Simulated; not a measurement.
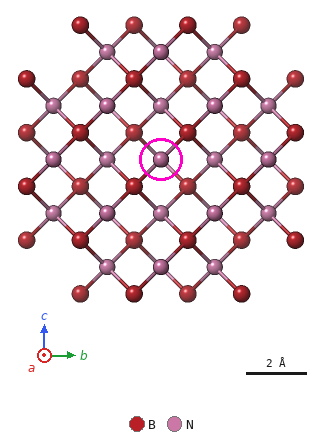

Perfect BN. Style: ball-and-stick. Shown: the atoms within 5.4 Å of one point, in a slice 4.2 Å thick across the line of sight, along the a axis.

These are results of an electronic-structure code, DFT, PBEsol, PAW, plane waves, not measurements. Settings: plane-wave cutoff 420 eV; k-point mesh 1 × 1 × 1; mesh shifted by (0.25, 0.25, 0.25); collinear spin. Fermi-Dirac smearing of 0.01 eV. The axes drawn are those of the host's conventional cell.

An extra hydrogen atom is put between the host's atoms (an interstitial) at the ringed place, in charge state 0. The supercell has 64 sites, and the atoms are relaxed at the host's cell.

> How do the neighbours respond?

The H atom starts at a place that has, in the undisturbed host, about 4 B at 1.56 to 1.57 Å, 6 N at 1.80 to 1.81 Å around it and ends with 4 B at 1.57 Å, 6 N at 1.84 Å. Of the host's atoms, a nitrogen atom moves furthest from its site, by 0.04 Å. The cell's net moment is 1.00 μB.

The relaxed defect, seen from the same direction:

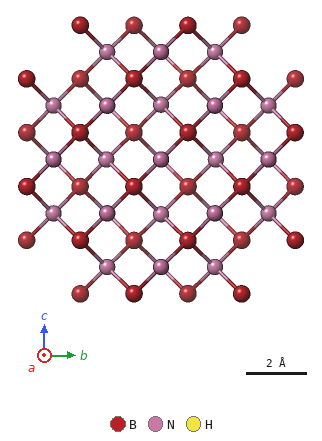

Limits of the set-up: the periodic images lie only 7.2 Å apart, so the values are limited by the cell's size.

The PBEsol relaxation behind this (65 atoms in its input) took 23 s of wall time on 7 threads of Arm Neoverse V2. The command was `dft run in.yaml --threads 7 --pin off --max-ram 13300MiB --runs-dir r --events-out ev --progress --plain`. The machine was shared, and the program was a development build.
